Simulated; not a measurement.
# Band-structure calculation of GaN (part 2 of 2)

GaN (I-4m2, 2 atoms in the cell); DFT, HSE06, plane waves, PAW, no spin polarisation; cutoff 420 eV, 6×6×6 k-mesh, fixed occupations. The structure was built on a prototype by a generator. The geometry comes from this level: r2SCAN (a point of a series of strains). It belongs to a series of runs on one base structure; here: uniaxial_z strain -4.0%.

Geometry of the input (Å; fractional positions):
```
0.0000  2.2490  2.1590
2.2490  0.0000  2.1590
2.2490  2.2490  0.0000
Ga 0.0000  0.0000  0.0000
N  0.2500  0.2500  0.2500
```

Output, continued:
```
--- Stress (GPa, compression-positive) ---
        7.082044       0.000000      -0.000000
       -0.000000       7.082044      -0.000000
       -0.000000      -0.000000      11.795340
  P = ⅓ Tr σ = 8.6531 GPa (86.531 kbar)
--- Band table (eV; the first three rows and the last of 30) ---
  k-point 0: bands = ["-8.3158", "-6.1921", "-6.1921", "-6.1517", "-5.8223", "-5.8178", "9.4708", "9.4708", "9.6479", "12.8316", "21.7246", "21.8263", "21.8263"]
  k-point 1: bands = ["-8.0356", "-6.1559", "-6.1308", "-5.9936", "-5.8212", "-5.8206", "7.1104", "9.1353", "9.3096", "14.4718", "20.6792", "22.1269", "22.2930"]
  k-point 2: bands = ["-7.6598", "-6.1073", "-6.0775", "-5.8119", "-5.7921", "-5.0901", "3.5807", "8.5394", "8.8130", "15.7479", "20.0625", "21.7669", "22.4298"]
  k-point 29: bands = ["-7.4668", "-6.0834", "-5.8606", "-5.8606", "-5.7288", "-3.4101", "3.0813", "6.2337", "6.2337", "13.8365", "17.4854", "23.9471", "25.9162"]
```

File bands.tsv:
```
# k_distance	band_0	band_1	band_2	band_3	band_4	band_5	band_6	band_7	band_8	band_9	band_10	band_11	band_12
# fermi_ev = 9.647896
# lock_threshold_ev = 1e-6
# [0, 0, 0] at k_distance = 0.000000
# [-0.5, -0.5, 0] at k_distance = 1.455118
# [-0.375, -0.375, 0.25] at k_distance = 1.949002
# [-0.375, 0, 0.375] at k_distance = 2.810476
# [0, 0, 0.5] at k_distance = 3.671951
# [-0.5, -0.25, 0.25] at k_distance = 4.680506
# levels_relative_to = fermi_ev
# free_energy_ev = -4168.355887
# largest_residual_norms_ev = 3.320e-4 3.286e-4 4.325e-4 5.276e-4 9.626e-4 6.607e-4 1.997e-4 3.208e-4 1.813e-4 5.599e-4 8.290e-4 7.470e-4 6.287e-4
0.000000	-17.963650	-15.839999	-15.839999	-15.799608	-15.470195	-15.465663	-0.177128	-0.177128	-0.000000	3.183733	12.076724	12.178378	12.178378
1.455118	-17.114674	-15.731276	-15.508528	-15.508528	-15.376698	-13.057958	-6.566599	-3.414191	-3.414191	4.188591	7.837543	14.299251	16.268304
1.949002	-17.109102	-15.693483	-15.559432	-15.552099	-15.418477	-12.984426	-6.381475	-4.897464	-2.805812	5.932925	9.564810	13.462774	14.835395
2.810476	-17.106687	-15.686066	-15.556196	-15.537765	-15.435035	-13.103305	-6.644488	-4.960809	-2.473932	6.342450	10.006154	12.841835	15.039859
3.671951	-17.221932	-15.745120	-15.713430	-15.437881	-15.409851	-13.790837	-7.976210	-1.377908	-1.057708	6.268210	10.562667	11.712165	12.462585
4.680506	-17.095449	-15.656000	-15.647592	-15.476855	-15.450338	-12.902095	-6.308148	-4.324739	-4.184722	7.398444	10.602903	11.893470	12.750060
```

File v_z.tsv:
```
# z_ang	v_es[eV]	v_tot[eV]
# format = dft-planar-average/11
# xc	hse06
# density_cutoff_ev	1680
# datasets	Ga=:simpson_from_first_knot:soft:fock:shift=0	N=:simpson_from_first_knot:soft:fock:shift=0
# lattice	0.000000000	2.248952541	2.158994439
# lattice	2.248952541	0.000000000	2.158994439
# lattice	2.248952541	2.248952541	0.000000000
# sites	2
# site	31	0.000000000	0.000000000	0.000000000
# site	7	1.124476271	1.124476271	1.079497220
0.000000	3.053153e0	-7.572338e0
0.132521	2.009659e0	-8.935998e0
0.265042	8.295174e-1	-1.031328e1
0.397562	-2.242496e-1	-1.142788e1
0.530083	-8.718749e-1	-1.200178e1
0.662604	-8.688051e-1	-1.179328e1
0.795125	-7.115073e-2	-1.069211e1
0.927646	1.509829e0	-8.744426e0
1.060166	3.672541e0	-6.157741e0
1.192687	6.055791e0	-3.303025e0
1.325208	8.303115e0	-5.566261e-1
1.457729	1.019102e1	1.830701e0
1.590250	1.151712e1	3.615359e0
1.722770	1.210162e1	4.574205e0
1.855291	1.199619e1	4.704315e0
1.987812	1.139833e1	4.186143e0
2.120333	1.036918e1	3.161288e0
2.252854	9.052542e0	1.795164e0
2.385374	7.709253e0	2.082577e-1
2.517895	6.523745e0	-1.474119e0
2.650416	5.571073e0	-3.033748e0
2.782937	4.834616e0	-4.358370e0
2.915458	4.284278e0	-5.451021e0
3.047978	3.785600e0	-6.431234e0
```

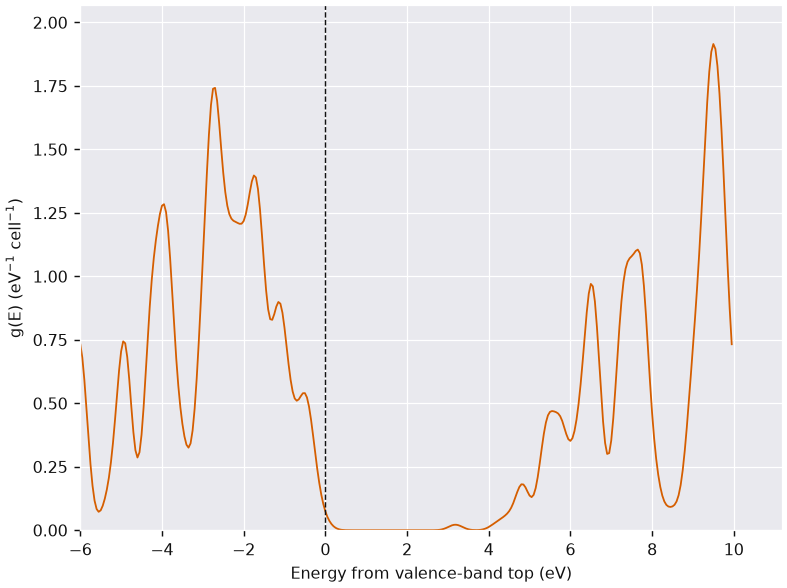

*Density of states (the curve is built from the levels of the k mesh with Gaussians 0.4 eV wide, which also blur the band edges), with energies from the valence-band top.*

There is a gap of 3.18 eV on the k-point mesh. Small ripples come from the finite k-point mesh.

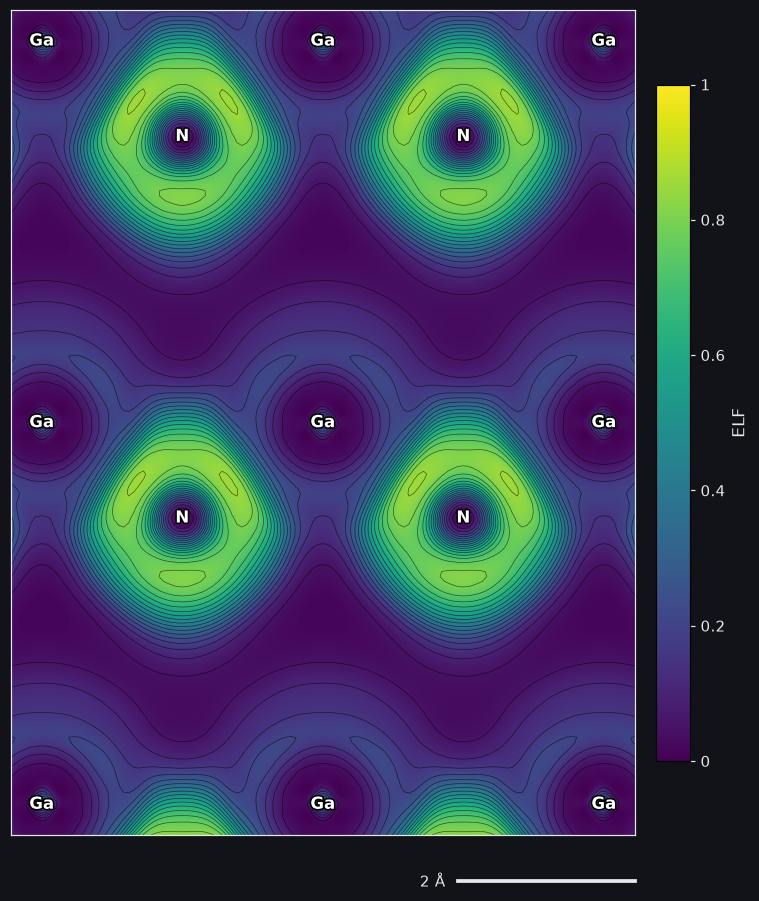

*ELF on the (010) plane of the conventional cell.*

The section cuts through Ga and N sites. Ga–N (1.92 Å): the ELF is about 0.50 at the midpoint. The plotted fields are those of the smooth pseudo-waves, so they aren't physical inside the PAW spheres.

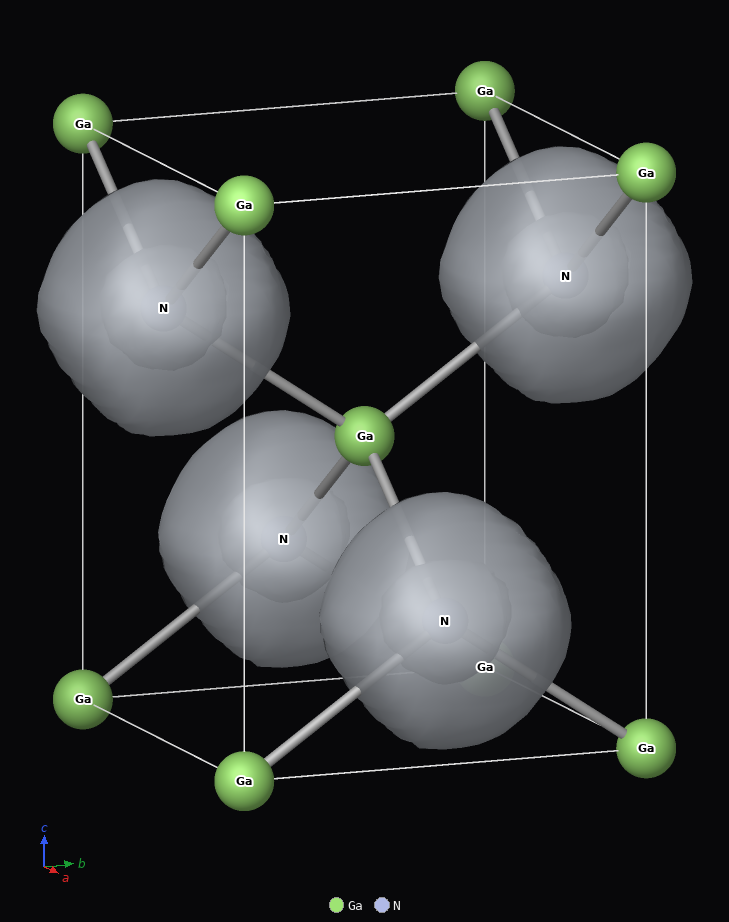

*Isosurface of the electron localisation function at 0.7 (grey), seen slightly off an axis. Only the valence region is drawn (cores and ρ < 0.01 e/Å³ removed). Sticks mark near contacts. The outline is the cell set on symmetry axes.*

Along the contacts the grid gives the following. Ga–N (1.92 Å): the ELF is about 0.50 at the midpoint.

Key numbers:

```tsv
quantity	value
outcome	converged
space group (tolerance 0.01 Å)	I-4m2 (119)
electrons treated	18
free energy	−4168.3559 eV
Fermi energy	9.648 eV
gap on the k-point mesh	3.18 eV
pressure	8.65 GPa
largest force (length of the vector)	under 0.001 eV/Å
wall time	48 s (CPU time 54 s)
peak memory	1.9 GiB
```

The program warns: the exchange loop's threshold is looser than advised for the stress; the SCF threshold is looser than advised for the printed stress. The cell is under a pressure of 8.7 GPa at this level, so it is not at its volume of zero pressure.

Hardware: one NVIDIA H100 GPU, with 2 threads of AMD EPYC 7R13 (Zen 3). The host was shared, and the program was a development build.
